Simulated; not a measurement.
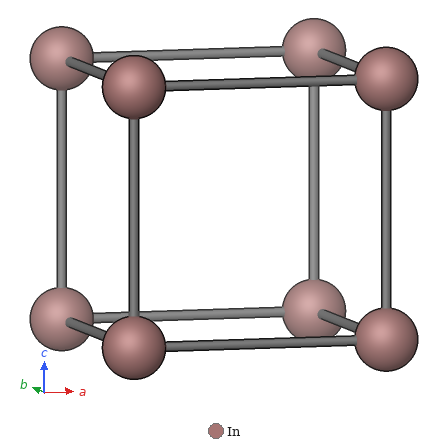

System: In, space group Pm-3m (No. 221). The picture shows the conventional cell.

The given structure:
```
In
1.0
     3.14245    0.00000    0.00000
     0.00000    3.14245    0.00000
     0.00000    0.00000    3.14245
In
1
Direct
  0.00000 0.00000 0.00000
```

Method: plane-wave DFT, scalar-relativistic PAW made under PBE with cores redone for the functional, no dispersion; the given relaxed cell is scaled uniformly, energy at zero smearing counts from the unscaled cell, pressure at the given Fermi-Dirac smearing is positive in compression. Level: RPBE, no spin polarisation.

wave cutoff 420 eV; smearing width 0.1 eV; k mesh 11×11×11.

V(given) is 31.03 Å³/atom.

What does the calculation give for the energy change per atom and pressure against V/V(given)? The V/V(given) takes the values 0.88, 0.92, 0.96, 1.00, 1.04, 1.08, 1.12.

A third-order Birch–Murnaghan fit gives V0 = 31.21 Å³/atom, B0 = 26.1 GPa and B′ = 5.0. The energy change per atom is 51.73 meV at V/V(given) 0.88 and 26.50 meV at 1.12; the lowest computed point is at V/V(given) 1.00 (0.00 meV), in a single well. The pressure falls from 4.83 GPa at V/V(given) 0.88 to −2.04 GPa at 1.12, and changes sign near 1.01.

| V/V(given) | energy change per atom (meV) | pressure (GPa) |
| --- | --- | --- |
| 0.88 | 51.73 | 4.83 |
| 0.92 | 22.02 | 2.91 |
| 0.96 | 5.69 | 1.38 |
| 1.00 | 0.00 | 0.18 |
| 1.04 | 2.73 | −0.77 |
| 1.08 | 12.09 | −1.51 |
| 1.12 | 26.50 | −2.04 |

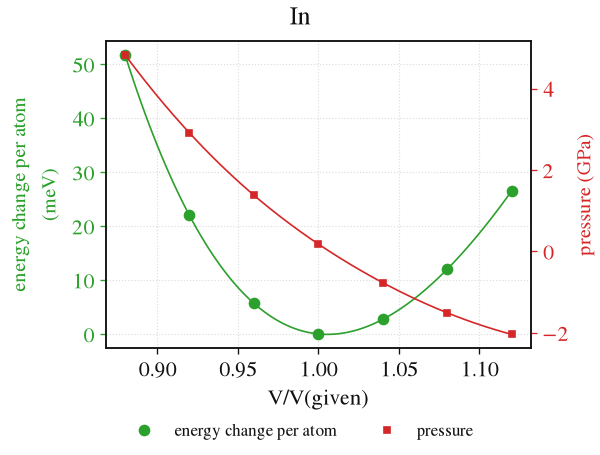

Timing: 7 timed runs behind this (RPBE equation of state) took 0.49 to 0.83 s of wall time each (median 0.53 s), on 2 threads of Intel Xeon Platinum 8488C (Sapphire Rapids). Launch command: `dft run input.yaml --threads 2 --pin off --max-ram 5120MiB --backend cpu --events-out ev --progress --plain --runs-dir out`. The hosts were shared with other jobs. The program was a development build.
